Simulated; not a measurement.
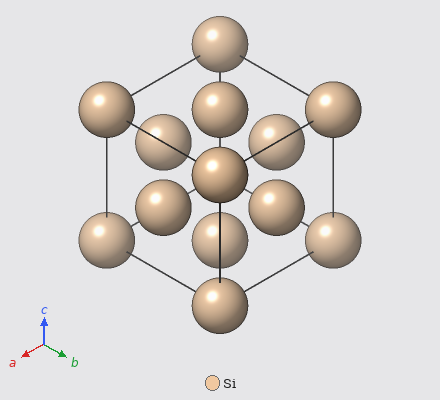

Si (Fm-3m, No. 225): the input geometry of an electronic-structure calculation (not necessarily at equilibrium); the starting structure was generated, so it need not be a known form of this composition.

```yaml
crystal:
  lattice:
    - [3.86557, 0.00000, 0.00000]
    - [0.00000, 3.86557, 0.00000]
    - [0.00000, 0.00000, 3.86557]
  atoms:
    - { symbol: Si, position: [0.00000, 0.00000, 0.00000] }
    - { symbol: Si, position: [0.00000, 0.50000, 0.50000] }
    - { symbol: Si, position: [0.50000, 0.00000, 0.50000] }
    - { symbol: Si, position: [0.50000, 0.50000, 0.00000] }
```

> What will a Z-contrast image along [111] show? Simulation: incoherent imaging, intensity Z^1.7 per atom, probe width 0.72 Å, thin sample. The probe carries 25 % of its weight in a tail 2.5 times as wide. The display is stretched by a gamma of 0.65; percentages refer to the linear signal. Shot noise and the speckle of an amorphous layer were added.

The columns repeat on a hexagonal net with a repeat of 1.58 Å (plane group p6mm). All columns are alike (Si). The shortest distance between visible columns is 1.58 Å in projection. Along the beam the structure repeats every 6.70 Å (by the cell; the image doesn't show it).

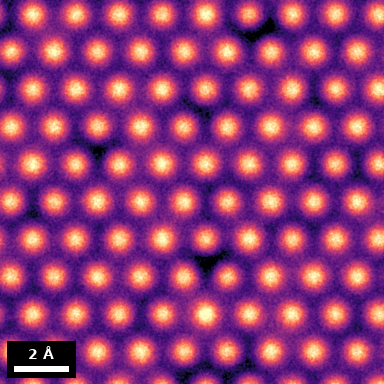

The simulated image.

Cost: the calculation behind this took 4.9 s (wall time) on one thread of Intel Xeon Platinum 8259CL (Skylake/Cascade Lake). Launch command: `dft run input.yaml --threads 1 --pin off --max-ram 3584MiB --backend cpu --events-out ev --progress --plain --runs-dir out`. The host was shared with other jobs. The program was a development build.
